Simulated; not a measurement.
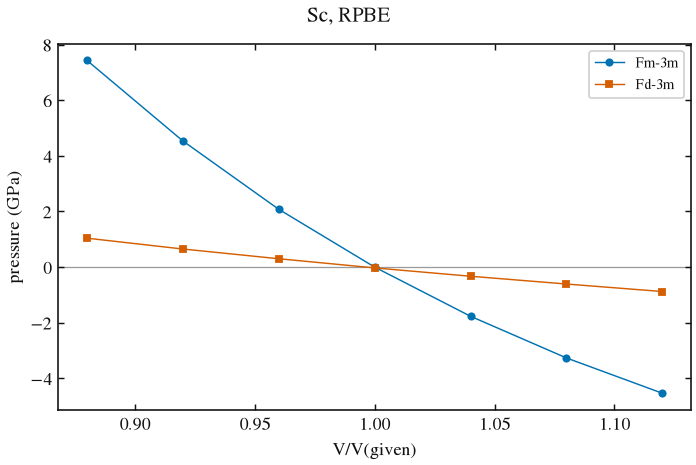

The plot gives the computed pressure against V/V(given), with one curve for each structure, for Sc.

How it was computed, with an electronic-structure code: plane-wave DFT, scalar-relativistic PAW made under PBE with cores redone for the functional, no dispersion; the given relaxed cell is scaled uniformly, energy at zero smearing counts from the unscaled cell, pressure at the given Fermi-Dirac smearing is positive in compression. Level: RPBE, no spin polarisation.

wave cutoff 420 eV; smearing width 0.1 eV.

Settings that differ: Fm-3m: k mesh 13×13×13; Fd-3m: k mesh 9×9×9; V(given) differs: Fm-3m 25.80 Å³/atom, Fd-3m 40.20 Å³/atom.

Give the values behind the plot as a table.

Fm-3m:
| V/V(given) | pressure (GPa) |
| --- | --- |
| 0.88 | 7.44 |
| 0.92 | 4.54 |
| 0.96 | 2.08 |
| 1.00 | 0.00 |
| 1.04 | −1.77 |
| 1.08 | −3.27 |
| 1.12 | −4.54 |

Fd-3m:
| V/V(given) | pressure (GPa) |
| --- | --- |
| 0.88 | 1.04 |
| 0.92 | 0.65 |
| 0.96 | 0.30 |
| 1.00 | −0.03 |
| 1.04 | −0.33 |
| 1.08 | −0.61 |
| 1.12 | −0.88 |

Cost: 14 timed runs behind this (RPBE equation of state) needed 0.89 to 3.5 s of wall time each (median 1.5 s), on 2 threads of Intel Xeon Platinum 8488C (Sapphire Rapids), where recorded. Some hosts were shared, so the times are rough. The program was a development build.
